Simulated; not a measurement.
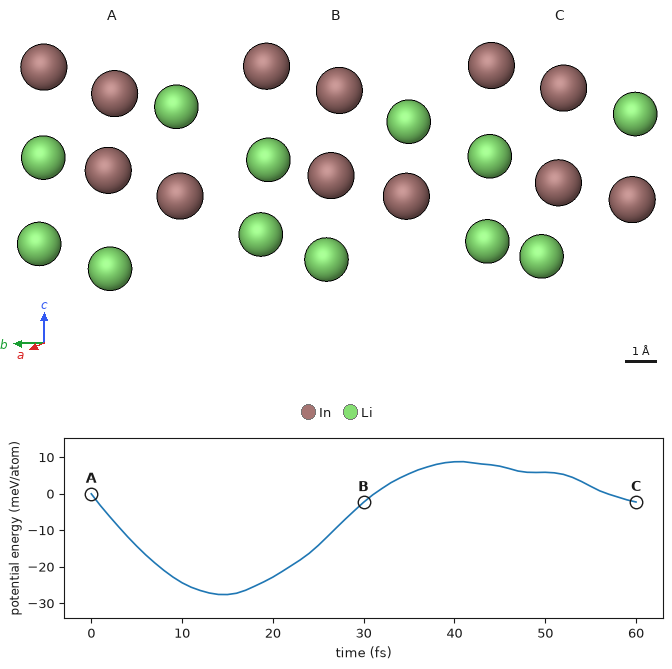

First-principles dynamics of a slab of composition LiIn (8 atoms in the cell), 60 fs long. Frames (A at 0 fs, B at 30 fs, C at 60 fs) and the history of the run. The picture is a spheres-only view of the simulation cell, with the vacuum cut short, seen from a free direction.

Level of theory: DFT, PAW plane waves, PBE. Settings: plane-wave cutoff 420 eV; k-point mesh 4 × 4 × 1; cold smearing 0.15 eV; Langevin thermostat (NVT); set temperature 900 K; time step 1 fs.

### Describe the run.

In the second half of the run the atoms are, in the root-mean-square, this far from where they began (common drift taken out): Li 0.51 Å, In 0.22 Å. The run lasts only 60 fs, too short to tell vibration from diffusion. Over the second half the temperature averages 846 K (spread ±75 K). The potential energy in the second half lies on average 4.5 meV per atom above the first frame.

The run behind this (8 atoms in its input) took 4.4 min of wall time on 2 threads (processor not recorded). Launch command: `dft run input.yaml --threads 2 --pin off --max-ram 2560MiB --backend cpu --events-out ev --progress --plain --runs-dir out`. The program was a development build.
